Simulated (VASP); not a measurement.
## Run report: Zn$_{2}$Ga$_{2}$O$_{3}$, geometry relaxation (part 3 of 5)

The same run, continued: Zn$_{2}$Ga$_{2}$O$_{3}$ (P-3m1, 7 atoms in the cell); Kohn-Sham DFT of a periodic cell, PBE, VASP PAW PBE potentials, recommended, no spin polarisation (VASP 6.6.1); cutoff 520 eV, 3×3×3 k-mesh, Gaussian smearing of 0.15 eV. The structure was made by a generator; it need not be a known phase.

Geometry of the input (Å; fractional positions):
```
5.2991  0.0000  0.0000
-2.6495  4.5891  0.0000
0.0000  0.0000  4.6820
Zn 0.0000  0.0000  0.0000
Zn 0.0000  0.0000  0.5000
Ga 0.3333  0.6667  0.3916
Ga 0.6667  0.3333  0.6084
O  0.5000  0.0000  0.0000
O  -0.0000  0.5000  0.0000
O  0.5000  0.5000  0.0000
```

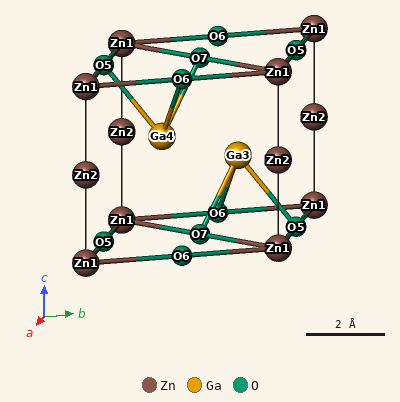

Figure 1. The structure as given in the input (ball-and-stick view of the cell of the calculation, seen slightly off an axis; atoms are numbered from 1 in the order of the input). An atom can appear more than once, as a periodic image.

### Parts of OUTCAR, continued
```
  FORCE on cell =-STRESS in cart. coord.  units (eV):
  Direction    XX          YY          ZZ          XY          YZ          ZX
  --------------------------------------------------------------------------------------
  -------------------------------------------------------------------------------------
  Total        1.6191066      1.6191066      6.2423932     -0.0000000      0.0000000      0.0000000
  in kB       28.6799563     28.6799563    110.5742913     -0.0000000      0.0000000      0.0000000
  external PRESSURE =      55.9780680 kB  Pullay stress =       0.0000000 kB

 VOLUME and BASIS-vectors are now :
 -----------------------------------------------------------------------------
  energy-cutoff  :      520.00
  volume of cell :       90.45
      direct lattice vectors                 reciprocal lattice vectors
     4.831313502  0.000000001  0.000000000     0.206983049  0.119501719 -0.000000000
    -2.415656755  4.184040228 -0.000000000    -0.000000000  0.239003438  0.000000000
     0.000000000  0.000000000  4.474520152    -0.000000000  0.000000000  0.223487651

 POSITION                                       TOTAL-FORCE (eV/Angst)
 -----------------------------------------------------------------------------------
     -0.00000      0.00000     -0.00000         0.000000      0.000000      0.000000
      0.00000      0.00000      2.23726         0.000000      0.000000      0.000000
     -0.00000      2.78936      1.56096        -0.000000      0.000000     -2.054709
      2.41566      1.39468      2.91356         0.000000     -0.000000      2.054709
      2.41566      0.00000      0.00000         0.000000      0.000000      0.000000
     -1.20783      2.09202     -0.00000         0.000000      0.000000      0.000000
      1.20783      2.09202     -0.00000         0.000000      0.000000      0.000000
 -----------------------------------------------------------------------------------
    total drift:                                0.000000      0.000000      0.000000

  FREE ENERGIE OF THE ION-ELECTRON SYSTEM (eV)
  ---------------------------------------------------
  free  energy   TOTEN  =       -22.6707290113 eV

  energy  without entropy=      -22.5829091433  energy(sigma->0) =      -22.62681908

 E-fermi :   1.8151     XC(G=0): -10.0071     alpha+bet : -7.9596

 val. band max:        1.8018697211   @ k =   0.3333   0.0000   0.3333
 cond. band min:       1.8448264861   @ k =   0.0000   0.0000   0.3333
 fundamental gap:      0.0429567651
 Fermi energy:         1.8151472668

 k-point     1 :       0.0000    0.0000    0.0000
  band No.  band energies     occupation
      1     -17.1139      2.00000
      2     -15.5722      2.00000
      3     -15.5722      2.00000
      4     -12.2651      2.00000
      5     -12.2651      2.00000
      6     -12.0796      2.00000
      7     -12.0796      2.00000
      8     -12.0451      2.00000
      9     -12.0436      2.00000
     10     -12.0436      2.00000
     11     -11.9596      2.00000
     12     -11.3876      2.00000
     13     -11.3876      2.00000
     14      -6.4606      2.00000
     15      -5.5711      2.00000
     16      -5.1148      2.00000
     17      -5.1147      2.00000
     18      -4.8044      2.00000
     19      -4.8044      2.00000
     20      -4.6319      2.00000
     21      -4.6319      2.00000
     22      -4.6131      2.00000
     23      -4.6015      2.00000
     24      -4.6015      2.00000
     25      -3.3051      2.00000
     26      -2.9539      2.00000
     27      -2.9539      2.00000
     28      -2.2188      2.00000
     29      -0.9429      2.00000
     30      -0.9429      2.00000
     31       1.2200      2.00000
     32       1.3280      2.00000
     33       1.8455      0.77447
     34       1.8455      0.77443
     35       2.9378      0.00000
     36       4.6225      0.00000
     37       5.3384      0.00000
     38       5.3385      0.00000
     39       6.0783      0.00000
     40       6.0784      0.00000

 k-point     2 :       0.3333    0.0000    0.0000
  band No.  band energies     occupation
      1     -16.8006      2.00000
      2     -15.9319      2.00000
      3     -15.5815      2.00000
      4     -12.2621      2.00000
      5     -12.1819      2.00000
      6     -12.0872      2.00000
      7     -12.0699      2.00000
      8     -12.0463      2.00000
      9     -12.0439      2.00000
     10     -12.0352      2.00000
     11     -11.9558      2.00000
     12     -11.6984      2.00000
     13     -11.3937      2.00000
     14      -5.6991      2.00000
     15      -5.5601      2.00000
     16      -5.1429      2.00000
     17      -5.0027      2.00000
     18      -4.8559      2.00000
     19      -4.7963      2.00000
     20      -4.7531      2.00000
     21      -4.7466      2.00000
     22      -4.6290      2.00000
     23      -4.6232      2.00000
     24      -4.5597      2.00000
     25      -3.6544      2.00000
     26      -2.9627      2.00000
     27      -2.0977      2.00000
     28      -1.5082      2.00000
     29      -1.0524      2.00000
     30      -1.0351      2.00000
     31       0.4490      2.00000
     32       0.5498      2.00000
     33       0.9353      2.00000
     34       1.7782      1.27215
     35       2.5349      0.00000
     36       2.9907      0.00000
     37       4.0342      0.00000
     38       4.7289      0.00000
     39       7.2736      0.00000
     40       8.4720      0.00000

 k-point     3 :       0.3333    0.3333    0.0000
  band No.  band energies     occupation
      1     -16.3656      2.00000
      2     -16.3656      2.00000
      3     -15.6118      2.00000
      4     -12.2595      2.00000
      5     -12.0870      2.00000
      6     -12.0676      2.00000
      7     -12.0676      2.00000
      8     -12.0611      2.00000
      9     -12.0611      2.00000
     10     -12.0356      2.00000
     11     -11.9092      2.00000
     12     -11.9092      2.00000
     13     -11.4149      2.00000
     14      -5.5558      2.00000
     15      -5.3048      2.00000
     16      -5.3048      2.00000
     17      -4.9098      2.00000
     18      -4.9098      2.00000
     19      -4.7701      2.00000
     20      -4.7701      2.00000
     21      -4.6660      2.00000
     22      -4.6346      2.00000
     23      -4.6346      2.00000
     24      -3.8630      2.00000
     25      -3.8630      2.00000
     26      -3.7679      2.00000
     27      -1.7273      2.00000
     28      -0.9277      2.00000
     29      -0.9277      2.00000
     30      -0.2277      2.00000
     31      -0.2277      2.00000
     32       0.1661      2.00000
     33       0.5971      2.00000
     34       0.5971      2.00000
     35       1.2405      2.00000
     36       2.8744      0.00000
     37       5.4324      0.00000
     38       6.4865      0.00000
     39       6.4866      0.00000
     40       8.7790      0.00000

 k-point     4 :       0.0000    0.0000    0.3333
  band No.  band energies     occupation
      1     -17.1078      2.00000
      2     -15.5727      2.00000
      3     -15.5727      2.00000
      4     -12.2633      2.00000
      5     -12.2633      2.00000
      6     -12.0876      2.00000
      7     -12.0876      2.00000
      8     -12.0396      2.00000
      9     -12.0372      2.00000
     10     -12.0372      2.00000
     11     -11.9643      2.00000
     12     -11.3825      2.00000
     13     -11.3825      2.00000
     14      -6.6929      2.00000
     15      -5.2697      2.00000
     16      -5.0122      2.00000
     17      -5.0122      2.00000
     18      -4.8153      2.00000
     19      -4.8153      2.00000
     20      -4.7746      2.00000
     21      -4.7663      2.00000
     22      -4.7663      2.00000
     23      -4.6080      2.00000
     24      -4.6080      2.00000
     25      -3.3864      2.00000
     26      -2.8878      2.00000
     27      -2.8878      2.00000
     28      -1.3697      2.00000
     29      -0.9960      2.00000
     30      -0.9960      2.00000
     31       0.6059      2.00000
     32       1.2205      2.00000
     33       1.8448      0.77962
     34       1.8448      0.77958
     35       1.8470      0.76361
     36       3.8786      0.00000
     37       4.7447      0.00000
     38       4.7447      0.00000
     39       7.2943      0.00000
     40       7.2943      0.00000

 k-point     5 :       0.3333    0.0000    0.3333
  band No.  band energies     occupation
      1     -16.7961      2.00000
      2     -15.9310      2.00000
      3     -15.5817      2.00000
      4     -12.2647      2.00000
      5     -12.1773      2.00000
      6     -12.0850      2.00000
      7     -12.0749      2.00000
      8     -12.0439      2.00000
      9     -12.0427      2.00000
     10     -12.0340      2.00000
     11     -11.9595      2.00000
     12     -11.6927      2.00000
     13     -11.3828      2.00000
     14      -5.8444      2.00000
     15      -5.2792      2.00000
     16      -5.0199      2.00000
     17      -4.9626      2.00000
     18      -4.8874      2.00000
     19      -4.8432      2.00000
     20      -4.8019      2.00000
     21      -4.7973      2.00000
     22      -4.7440      2.00000
     23      -4.7400      2.00000
     24      -4.6667      2.00000
     25      -3.3656      2.00000
     26      -3.0263      2.00000
     27      -2.1430      2.00000
     28      -2.0989      2.00000
     29      -1.0749      2.00000
     30      -0.1969      2.00000
     31       0.1978      2.00000
     32       0.5497      2.00000
     33       1.0453      2.00000
     34       1.7722      1.31427
     35       1.8019      1.09962
     36       2.7470      0.00000
     37       4.5850      0.00000
     38       6.7903      0.00000
     39       7.4186      0.00000
     40       7.4334      0.00000

 k-point     6 :       0.0000    0.3333    0.3333
  band No.  band energies     occupation
      1     -16.7960      2.00000
      2     -15.9310      2.00000
      3     -15.5817      2.00000
      4     -12.2624      2.00000
      5     -12.1829      2.00000
      6     -12.0884      2.00000
      7     -12.0683      2.00000
      8     -12.0498      2.00000
      9     -12.0396      2.00000
     10     -12.0335      2.00000
     11     -11.9596      2.00000
     12     -11.6877      2.00000
     13     -11.3854      2.00000
     14      -5.8231      2.00000
     15      -5.2664      2.00000
     16      -5.0423      2.00000
     17      -4.9679      2.00000
     18      -4.8576      2.00000
     19      -4.8324      2.00000
     20      -4.8125      2.00000
     21      -4.7727      2.00000
     22      -4.7636      2.00000
     23      -4.7318      2.00000
     24      -4.6976      2.00000
     25      -3.6193      2.00000
     26      -2.7160      2.00000
     27      -2.1504      2.00000
     28      -2.0498      2.00000
     29      -1.1596      2.00000
     30      -0.6123      2.00000
     31       0.4954      2.00000
     32       0.5608      2.00000
     33       1.1021      2.00000
     34       1.7769      1.28153
     35       2.2731      0.00002
     36       2.5929      0.00000
     37       4.2445      0.00000
     38       5.8628      0.00000
     39       7.5417      0.00000
     40       8.4020      0.00000

 k-point     7 :       0.3333    0.3333    0.3333
  band No.  band energies     occupation
      1     -16.3631      2.00000
      2     -16.3631      2.00000
      3     -15.6117      2.00000
      4     -12.2658      2.00000
      5     -12.0813      2.00000
      6     -12.0693      2.00000
      7     -12.0693      2.00000
      8     -12.0553      2.00000
      9     -12.0553      2.00000
     10     -12.0428      2.00000
     11     -11.9087      2.00000
     12     -11.9087      2.00000
     13     -11.3962      2.00000
     14      -5.2756      2.00000
     15      -5.2202      2.00000
     16      -5.2202      2.00000
     17      -4.8878      2.00000
     18      -4.8878      2.00000
     19      -4.8189      2.00000
     20      -4.8185      2.00000
     21      -4.8185      2.00000
     22      -4.7563      2.00000
     23      -4.7563      2.00000
     24      -4.0058      2.00000
     25      -4.0058      2.00000
     26      -3.6074      2.00000
     27      -2.3463      2.00000
     28      -1.0587      2.00000
     29      -1.0587      2.00000
     30      -0.1821      2.00000
     31      -0.0642      2.00000
     32      -0.0642      2.00000
     33       1.3175      2.00000
     34       1.3335      1.99999
     35       1.3335      1.99999
     36       2.9363      0.00000
     37       5.4742      0.00000
     38       5.4742      0.00000
     39       7.2949      0.00000
     40       8.8281      0.00000

[... ionic steps 4 to 18 ...]

--------------------------------------- Ionic step       19  -------------------------------------------

 number of electron      67.9999555 magnetization

------------------------ aborting loop because EDIFF is reached ----------------------------------------

  FORCE on cell =-STRESS in cart. coord.  units (eV):
  Direction    XX          YY          ZZ          XY          YZ          ZX
  --------------------------------------------------------------------------------------
  -------------------------------------------------------------------------------------
  Total        1.7011034      1.7011034      1.8933822     -0.0000000     -0.0000000     -0.0000000
  in kB       18.1262940     18.1262940     20.1751420     -0.0000000     -0.0000000     -0.0000000
  external PRESSURE =      18.8092433 kB  Pullay stress =       0.0000000 kB

 VOLUME and BASIS-vectors are now :
 -----------------------------------------------------------------------------
  energy-cutoff  :      520.00
  volume of cell :      150.36
      direct lattice vectors                 reciprocal lattice vectors
     6.096322580 -0.000000000 -0.000000000     0.164033315  0.094704679  0.000000000
    -3.048161296  5.279570227 -0.000000000     0.000000000  0.189409357  0.000000000
    -0.000000000 -0.000000000  4.671601168     0.000000000  0.000000000  0.214059369

 POSITION                                       TOTAL-FORCE (eV/Angst)
 -----------------------------------------------------------------------------------
      0.00000      0.00000     -0.00000        -0.000000     -0.000000      0.000000
     -0.00000     -0.00000      2.33580        -0.000000     -0.000000      0.000000
     -0.00000      3.51971      0.21107         0.000000      0.000000     -0.025660
      3.04816      1.75986      4.46054        -0.000000     -0.000000      0.025660
      3.04816     -0.00000     -0.00000        -0.000000     -0.000000      0.000000
     -1.52408      2.63979     -0.00000        -0.000000      0.000000      0.000000
      1.52408      2.63979     -0.00000        -0.000000     -0.000000      0.000000
 -----------------------------------------------------------------------------------
    total drift:                                0.000000      0.000000     -0.000000

  FREE ENERGIE OF THE ION-ELECTRON SYSTEM (eV)
  ---------------------------------------------------
  free  energy   TOTEN  =       -27.7303741984 eV

  energy  without entropy=      -27.7266068324  energy(sigma->0) =      -27.72849052

--------------------------------------- Ionic step       20  -------------------------------------------

 number of electron      67.9999675 magnetization

------------------------ aborting loop because EDIFF is reached ----------------------------------------

  FORCE on cell =-STRESS in cart. coord.  units (eV):
  Direction    XX          YY          ZZ          XY          YZ          ZX
  --------------------------------------------------------------------------------------
  -------------------------------------------------------------------------------------
  Total        0.8525310      0.8525310      0.8139464     -0.0000000      0.0000000      0.0000000
  in kB        8.8662594      8.8662594      8.4649828     -0.0000000      0.0000000      0.0000000
  external PRESSURE =       8.7325005 kB  Pullay stress =       0.0000000 kB

 VOLUME and BASIS-vectors are now :
 -----------------------------------------------------------------------------
  energy-cutoff  :      520.00
  volume of cell :      154.06
      direct lattice vectors                 reciprocal lattice vectors
     6.125714121 -0.000000000 -0.000000000     0.163246273  0.094250280  0.000000000
    -3.062857066  5.305024048 -0.000000000     0.000000000  0.188500559  0.000000000
    -0.000000000 -0.000000000  4.740632005     0.000000000  0.000000000  0.210942338

 POSITION                                       TOTAL-FORCE (eV/Angst)
 -----------------------------------------------------------------------------------
     -0.00000     -0.00000      4.74063        -0.000000      0.000000      0.000000
     -0.00000     -0.00000      2.37032        -0.000000      0.000000      0.000000
     -0.00000      3.53668      0.19287         0.000000      0.000000     -0.057302
      3.06286      1.76834      4.54776        -0.000000     -0.000000      0.057302
      3.06286     -0.00000      4.74063        -0.000000      0.000000      0.000000
     -1.53143      2.65251      4.74063        -0.000000      0.000000      0.000000
      1.53143      2.65251      4.74063        -0.000000     -0.000000      0.000000
 -----------------------------------------------------------------------------------
    total drift:                               -0.000000      0.000000      0.000000
```

The PBE cell relaxation behind this (7 atoms in its input) took 5.1 min on one MPI rank of Intel Xeon Platinum 8488C (Sapphire Rapids). Launch command: `mpirun -np 1 vasp_std > vasp.out`. The host was shared with other jobs.
